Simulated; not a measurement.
TiC: geometry relaxation (part 1 of 2)

- system: TiC (P-6m2, 2 atoms in the cell)
- method: DFT, PBE, PAW with the program's default frozen-core files, scalar-relativistic, no spin polarisation

The structure was built on a prototype by a generator; it need not be a known phase. Its volume is 0.86 times that of the source entry. It belongs to a series of runs on one base structure; here: WC relaxed under pressure, PAW files.

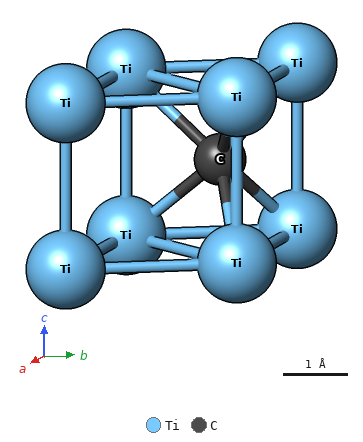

**Figure 1.** The structure as given in the input (ball-and-stick view of the cell of the calculation, seen slightly off an axis). Near neighbours in the crystal (not all of them lie inside the picture): Ti has 6 C at 2.08 Å and 8 Ti at 2.69 to 2.74 Å; C has 6 Ti at 2.08 Å.

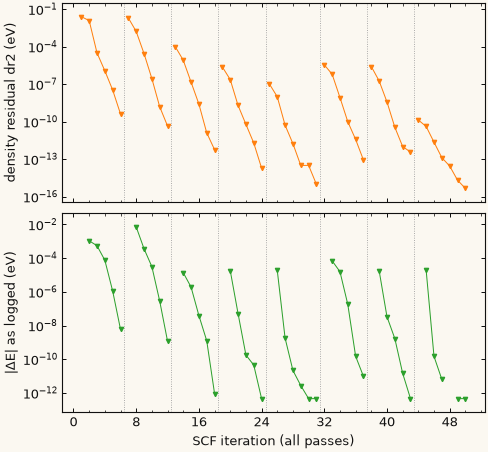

**Figure 2.** Convergence of the self-consistent field: density residual dr2 and size of the energy change against the SCF iteration. The dotted lines part the SCF passes of the relaxation: geometry steps, rejected trials and re-solves on a re-selected basis. The 8 passes take 6 to 7 iterations each, 50 in all.

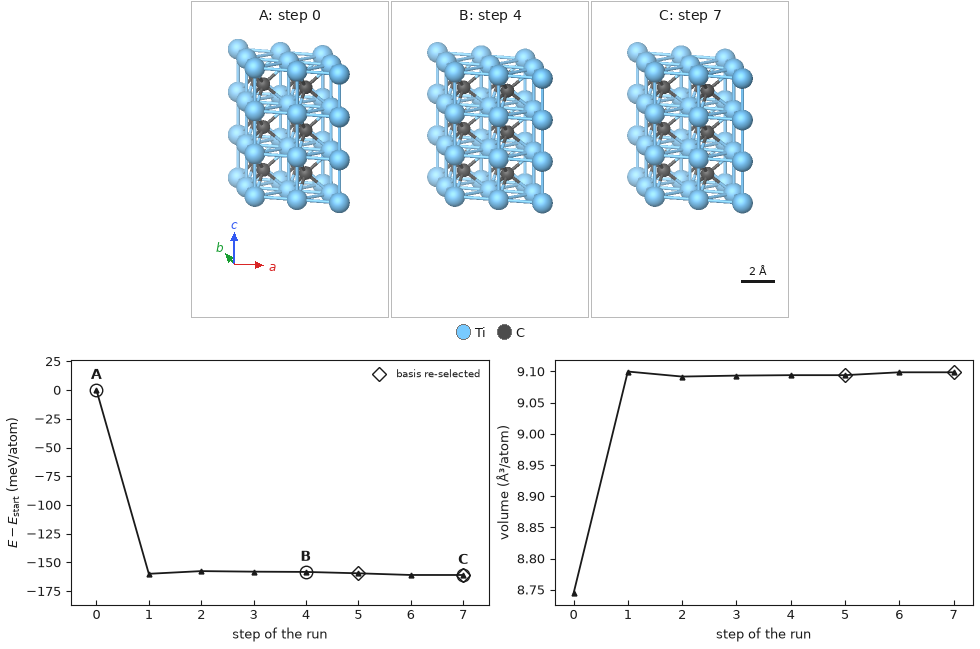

**Figure 3.** Frames of the relaxation (ball-and-stick view of the cell of the calculation, repeated 2 × 2 × 3, seen slightly off an axis) above the curves, on which the letters mark them (the first geometry is step 0 here and step 1 in the log).

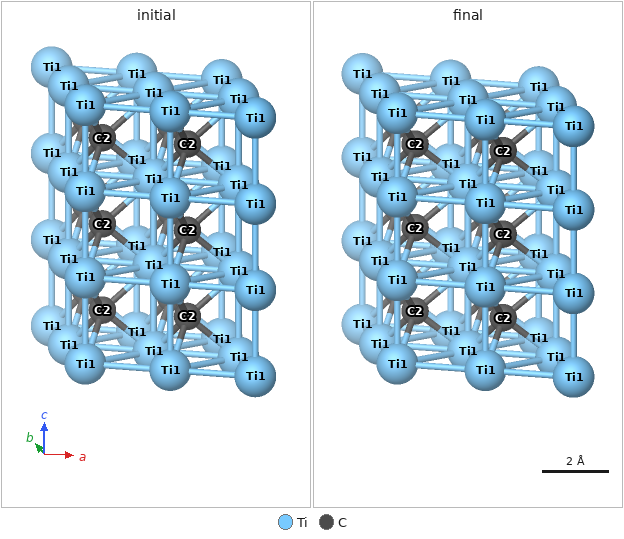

**Figure 4.** Before (left) and after (right) the relaxation, at one scale (ball-and-stick view of the cell of the calculation, repeated 2 × 2 × 3, seen slightly off an axis). The atoms keep their places relative to the cell (all moves are under 0.005 Å). The volume changes by +4.1 %, with a = b 2.742 → 2.841 Å (+3.6 %), c 2.687 → 2.603 Å (−3.1 %). Distances before and after: Ti1–Ti1 2.742 → 2.841 Å, Ti1–C2 2.076 → 2.094 Å. Among the angles that change: Ti1–C2–Ti1 80.6° → 76.9°, Ti1–C2–Ti1 82.6° → 85.4°. The space group stays P-6m2 (No. 187). The energy falls by 161 meV per atom in 5 geometry steps. All forces vanish by symmetry, so only the cell relaxes. The pressure goes from 64.29 to 51.00 GPa. 1 further SCF at an unchanged geometry re-selected the plane-wave basis for the new cell. The energy change given includes the shifts at the re-selections in mid-walk, which come without any move. A last SCF at the same geometry on a re-selected plane-wave basis shifts the energy by next to nothing (0.0 meV per atom). (Atoms are counted from 1 in the order of the input.)

The input that produced these results follows, with the program's output.

Input:
```yaml
crystal:
  lattice:
    - [2.7415333954, 0.0, 0.0]
    - [-1.3707666977, 2.3742375657, 0.0]
    - [0.0, 0.0, 2.6867027275]
  atoms:
    - { symbol: Ti, position: [0.0, 0.0, 0.0] }
    - { symbol: C, position: [0.3333333333, 0.6666666667, 0.5] }
kpoints:
  mp_grid: { grid: [16, 16, 14] }
scf:
  occupations: { method: fermi_dirac, width: 0.08 }
hamiltonian:
  xc: pbe
  pseudopotentials: { kind: paw }
output:
  forces: true
  stress: true
  eigenvalues: true
relax:
  f_tol: 0.005
  max_steps: 40
  cell: { p_target: 51.0, stress_tol: 0.03 }
```

Launched with:
```bash
dft run input.yaml --threads 1 --pin off --max-ram 3584MiB --backend cpu --events-out ev --progress --plain --runs-dir out
```

Log:
```
Engine: dft, aarch64-unknown-linux-gnu
Pseudopotentials: kind: paw
Pseudopotential: Ti, paw, valence charge 12, recommended cutoff 420 eV (normal), Ti.paw
Pseudopotential: C, paw, valence charge 4, recommended cutoff 420 eV (normal), C.paw
Functional definition: PBE
  parameter kappa = 0.804
  parameter beta = 0.06672455060314922
  exchange = pbe_x(kappa = kappa, mu = beta*pi^2/3)
  correlation = pbe_c(beta = beta)
Crystal: 2 atoms, lattice volume = 17.488 Å³
Basis set: ecut = 420 eV, 339 PW (Γ), exchange–correlation on 40×40×36 points (8 copies of the dense FFT grid, shifted against one another)
Bands: 12, of which v1, the nominal top of the filled ones, is band 8 counted from 1 (7 counted from 0)
Symmetry: 12 space group operations
Space group: P-6m2 (ITA 187), of the structure as read, at distance tolerance 2.6e-5 Å
k-points: 240 of 3584 (time reversal used)
Non-local potential: Ti, projectors of the file, l = 0: 3, l = 1: 2, l = 2: 3, l = 3: 1
Non-local potential: C, projectors of the file, l = 0: 2, l = 1: 2, l = 2: 1
PAW form: soft (Blöchl's): semilocal exchange-correlation on the pseudo side does not see the compensation charge
PAW one-centre angular grid: Ti, 590 points (default); XC on 64 Gauss nodes
PAW one-centre angular grid: C, 110 points (default); XC on 64 Gauss nodes
Initial density: superposition of atomic densities (neutral atoms: chi_scale 0, normalization atom), corrected by the library's trained network
Initial wavefunctions: pseudopotential atomic-orbital guess
Functional: x = pbe(κ = 0.804, μ = 0.2195149727645171), c = pbe(β = 0.06672455060314922)
SCF iter   1: F=—  HF=-2750.122550 eV  |F-HF|=—  |Δ(HF+E_count)|=         —  Δρ=1.30e-2  dr2=2.56e-2  ethr=1.77e-3  ⟨swp⟩=4.6  Hψ=14720  notcnv=0
preconditioner: auto → none  [metal: Δε(μ)=0.025 eV  Ē_g=20.344 eV  σ=0.080 eV  W_gap=0.08  n_scr=8 (ndim 8)  ℏωp=33.2 eV  f_vac=0.000  D(μ)=0.39/eV (n_scr^D=0)  sad-step TF]
SCF iter   2: F=—  HF=-2750.121468 eV  |F-HF|=—  |Δ(HF+E_count)|=   1.08e-3  Δρ=8.53e-3  dr2=1.25e-2  ethr=1.60e-4  ⟨swp⟩=1.0  Hψ=4800  notcnv=0
SCF iter   3: F=—  HF=-2750.120917 eV  |F-HF|=—  |Δ(HF+E_count)|=   5.51e-4  Δρ=6.55e-4  dr2=3.23e-5  ethr=7.81e-5  ⟨swp⟩=2.4  Hψ=3888  notcnv=0
SCF iter   4: F=—  HF=-2750.120993 eV  |F-HF|=—  |Δ(HF+E_count)|=   7.56e-5  Δρ=1.39e-4  dr2=1.19e-6  ethr=2.02e-7  ⟨swp⟩=2.4  Hψ=4768  notcnv=0
iter 5 did not close the SCF: its close was put off for the readings that it lacked (scf_convergence_deferred on its scf_iter line)
SCF iter   5: F=-2750.120994 eV  HF=-2750.120994 eV  |F-HF|=1.73e-8  |Δ(HF+E_count)|=   1.11e-6  Δρ=1.70e-5  dr2=3.43e-8  ethr=7.41e-9  ⟨swp⟩=2.4  Hψ=4797  notcnv=0
SCF iter   6: F=-2750.120994 eV  HF=-2750.120994 eV  |F-HF|=1.36e-12  |Δ(HF+E_count)|=   5.94e-9  Δρ=2.37e-6  dr2=4.14e-10  ethr=2.15e-10  ⟨swp⟩=2.2  Hψ=9844  notcnv=0
SCF 1 converged in 6 iterations: F = -2750.120994 eV  dr2 = 4.14e-10
  greatest PAW one-centre occupation: 0.999 electrons in one spin orbital (limit 2), on the Ti atom at site 0 (counted from 0), in its partial waves of l = 0
relax step   1: F+E_penalty+E_count = -2750.12099411 eV  Δ(F+E_penalty+E_count) = +0.000e0 eV  max|allowed force component| = 5.551e-17 eV/Å  Δτ_max = 0.0000 Å  P = +64.287 GPa  Ω = 17.488 Å³  (6 SCF iters, dr2 threshold 1.00e-7 eV, accepted)
Crystal: 2 atoms, lattice volume = 18.200 Å³
Basis set: ecut = 420 eV, 369 PW (Γ), exchange–correlation on 40×40×36 points (8 copies of the dense FFT grid, shifted against one another)
Initial density: handed on by an earlier stage of this run
Initial wavefunctions: those handed on with the density
iter 1 solved again at ethr=1.26e-4 eV; its pass at ethr=3.10e-3 eV (dr2=2.02e-2 eV) is discarded
SCF iter   1: F=—  HF=-2750.448269 eV  |F-HF|=—  |Δ(HF+E_count)|=         —  Δρ=1.19e-2  dr2=2.02e-2  ethr=1.26e-4  ⟨swp⟩=1.0  Hψ=20753  notcnv=0
preconditioner: auto → none  [metal: Δε(μ)=0.014 eV  Ē_g=8.292 eV  σ=0.080 eV  W_gap=0.04  n_scr=8 (ndim 8)  ℏωp=24.6 eV  f_vac=0.000  D(μ)=0.21/eV (n_scr^D=0)]
SCF iter   2: F=—  HF=-2750.441092 eV  |F-HF|=—  |Δ(HF+E_count)|=   7.18e-3  Δρ=3.89e-3  dr2=1.68e-3  ethr=1.26e-4  ⟨swp⟩=2.4  Hψ=4708  notcnv=0
SCF iter   3: F=—  HF=-2750.440728 eV  |F-HF|=—  |Δ(HF+E_count)|=   3.64e-4  Δρ=6.41e-4  dr2=2.85e-5  ethr=1.05e-5  ⟨swp⟩=2.1  Hψ=3804  notcnv=0
SCF iter   4: F=—  HF=-2750.440760 eV  |F-HF|=—  |Δ(HF+E_count)|=   3.14e-5  Δρ=6.68e-5  dr2=2.83e-7  ethr=1.78e-7  ⟨swp⟩=2.2  Hψ=4499  notcnv=0
iter 5 did not close the SCF: its close was put off for the readings that it lacked (scf_convergence_deferred on its scf_iter line)
SCF iter   5: F=-2750.440760 eV  HF=-2750.440760 eV  |F-HF|=8.62e-10  |Δ(HF+E_count)|=   2.85e-7  Δρ=3.76e-6  dr2=1.57e-9  ethr=1.77e-9  ⟨swp⟩=2.4  Hψ=4058  notcnv=0
SCF iter   6: F=-2750.440760 eV  HF=-2750.440760 eV  |F-HF|=9.09e-12  |Δ(HF+E_count)|=   1.18e-9  Δρ=7.00e-7  dr2=4.53e-11  ethr=9.82e-12  ⟨swp⟩=1.7  Hψ=8761  notcnv=0
the search or the solves at the SCF's close seem to have found levels that the self-consistency loop had missed (the run counts 1). By its estimate they hold under 1e-12 electrons; where the run keeps them, the occupations were computed again with them
SCF 2 converged in 6 iterations: F = -2750.440760 eV  dr2 = 4.53e-11
relax step   2: F+E_penalty+E_count = -2750.44076004 eV  Δ(F+E_penalty+E_count) = -3.198e-1 eV  max|allowed force component| = 1.665e-16 eV/Å  Δτ_max = 0.0000 Å  P = +50.992 GPa  Ω = 18.200 Å³  energy of the carried Pulay correction = -1.447e-3 eV  (6 SCF iters, dr2 threshold 2.00e-7 eV, accepted)
Crystal: 2 atoms, lattice volume = 18.184 Å³
iter 1 solved again at ethr=6.17e-7 eV; its pass at ethr=3.10e-3 eV (dr2=9.87e-5 eV) is discarded
SCF iter   1: F=—  HF=-2750.436079 eV  |F-HF|=—  |Δ(HF+E_count)|=         —  Δρ=8.19e-4  dr2=9.83e-5  ethr=6.17e-7  ⟨swp⟩=2.0  Hψ=19547  notcnv=0
preconditioner: auto → none  [metal: Δε(μ)=0.069 eV  Ē_g=8.260 eV  σ=0.080 eV  W_gap=0.21  n_scr=8 (ndim 8)  ℏωp=24.6 eV  f_vac=0.000  D(μ)=0.21/eV (n_scr^D=0)]
SCF iter   2: F=—  HF=-2750.436065 eV  |F-HF|=—  |Δ(HF+E_count)|=   1.39e-5  Δρ=2.76e-4  dr2=8.48e-6  ethr=6.14e-7  ⟨swp⟩=2.5  Hψ=3824  notcnv=0
iter 3 did not close the SCF: its close was put off for the readings that it lacked (scf_convergence_deferred on its scf_iter line)
SCF iter   3: F=-2750.436063 eV  HF=-2750.436063 eV  |F-HF|=3.30e-8  |Δ(HF+E_count)|=   1.93e-6  Δρ=4.90e-5  dr2=1.49e-7  ethr=5.30e-8  ⟨swp⟩=2.2  Hψ=3718  notcnv=0
iter 4 did not close the SCF: its close was put off for the readings that it lacked (scf_convergence_deferred on its scf_iter line)
SCF iter   4: F=-2750.436063 eV  HF=-2750.436063 eV  |F-HF|=1.48e-9  |Δ(HF+E_count)|=   3.92e-8  Δρ=6.24e-6  dr2=2.59e-9  ethr=9.32e-10  ⟨swp⟩=1.9  Hψ=3559  notcnv=0
iter 5 did not close the SCF: its close was put off for the readings that it lacked (scf_convergence_deferred on its scf_iter line)
SCF iter   5: F=-2750.436063 eV  HF=-2750.436063 eV  |F-HF|=1.36e-12  |Δ(HF+E_count)|=   1.25e-9  Δρ=3.67e-7  dr2=1.29e-11  ethr=1.62e-11  ⟨swp⟩=2.4  Hψ=4115  notcnv=0
SCF iter   6: F=-2750.436063 eV  HF=-2750.436063 eV  |F-HF|=4.55e-13  |Δ(HF+E_count)|=  9.09e-13  Δρ=7.20e-8  dr2=5.79e-13  ethr=1.00e-12  ⟨swp⟩=1.3  Hψ=6855  notcnv=0
SCF 3 converged in 6 iterations: F = -2750.436063 eV  dr2 = 5.79e-13
relax step   3: F+E_penalty+E_count = -2750.43606274 eV  Δ(F+E_penalty+E_count) = +4.697e-3 eV  max|allowed force component| = 1.110e-16 eV/Å  Δτ_max = 0.0000 Å  P = +51.120 GPa  Ω = 18.184 Å³  energy of the carried Pulay correction = -1.413e-3 eV  (6 SCF iters, dr2 threshold 2.00e-7 eV, accepted)
Crystal: 2 atoms, lattice volume = 18.187 Å³
Basis set: ecut = 420 eV, 357 PW (Γ), exchange–correlation on 40×40×36 points (8 copies of the dense FFT grid, shifted against one another)
iter 1 solved again at ethr=1.63e-8 eV; its pass at ethr=3.10e-3 eV (dr2=2.61e-6 eV) is discarded
SCF iter   1: F=—  HF=-2750.437023 eV  |F-HF|=—  |Δ(HF+E_count)|=         —  Δρ=1.09e-4  dr2=2.39e-6  ethr=1.63e-8  ⟨swp⟩=2.5  Hψ=18555  notcnv=0
preconditioner: auto → none  [metal: Δε(μ)=0.073 eV  Ē_g=8.260 eV  σ=0.080 eV  W_gap=0.22  n_scr=8 (ndim 8)  ℏωp=24.6 eV  f_vac=0.000  D(μ)=0.21/eV (n_scr^D=0)]
SCF iter   2: F=—  HF=-2750.437041 eV  |F-HF|=—  |Δ(HF+E_count)|=   1.83e-5  Δρ=3.57e-5  dr2=2.35e-7  ethr=1.50e-8  ⟨swp⟩=2.0  Hψ=3439  notcnv=0
iter 3 did not close the SCF: its close was put off for the readings that it lacked (scf_convergence_deferred on its scf_iter line)
SCF iter   3: F=-2750.437041 eV  HF=-2750.437041 eV  |F-HF|=1.10e-10  |Δ(HF+E_count)|=   5.05e-8  Δρ=4.85e-6  dr2=1.99e-9  ethr=1.47e-9  ⟨swp⟩=2.0  Hψ=3389  notcnv=0
iter 4 did not close the SCF: its close was put off for the readings that it lacked (scf_convergence_deferred on its scf_iter line)
SCF iter   4: F=-2750.437041 eV  HF=-2750.437041 eV  |F-HF|=4.18e-11  |Δ(HF+E_count)|=  1.78e-10  Δρ=9.73e-7  dr2=6.21e-11  ethr=1.24e-11  ⟨swp⟩=2.2  Hψ=3685  notcnv=0
iter 5 did not close the SCF: its close was put off for the readings that it lacked (scf_convergence_deferred on its scf_iter line)
SCF iter   5: F=-2750.437041 eV  HF=-2750.437041 eV  |F-HF|=9.09e-13  |Δ(HF+E_count)|=  4.50e-11  Δρ=1.11e-7  dr2=1.98e-12  ethr=1.00e-12  ⟨swp⟩=1.9  Hψ=3616  notcnv=0
SCF iter   6: F=-2750.437041 eV  HF=-2750.437041 eV  |F-HF|=9.09e-13  |Δ(HF+E_count)|=  4.55e-13  Δρ=1.43e-8  dr2=1.94e-14  ethr=1.00e-12  ⟨swp⟩=1.0  Hψ=6720  notcnv=0
SCF 4 converged in 6 iterations: F = -2750.437041 eV  dr2 = 1.94e-14
relax step   4: F+E_penalty+E_count = -2750.43704081 eV  Δ(F+E_penalty+E_count) = -9.781e-4 eV  max|allowed force component| = 9.252e-17 eV/Å  Δτ_max = 0.0000 Å  P = +51.032 GPa  Ω = 18.187 Å³  energy of the carried Pulay correction = -1.418e-3 eV  (6 SCF iters, dr2 threshold 1.57e-7 eV, accepted)
Crystal: 2 atoms, lattice volume = 18.188 Å³
iter 1 solved again at ethr=7.72e-10 eV; its pass at ethr=3.10e-3 eV (dr2=1.24e-7 eV) is discarded
```

Run time: the run behind this (2 atoms in its input) took 40 s on one thread of Arm Neoverse V2, with a peak memory of 0.4 GiB. The host was shared with other jobs. The program was a development build.
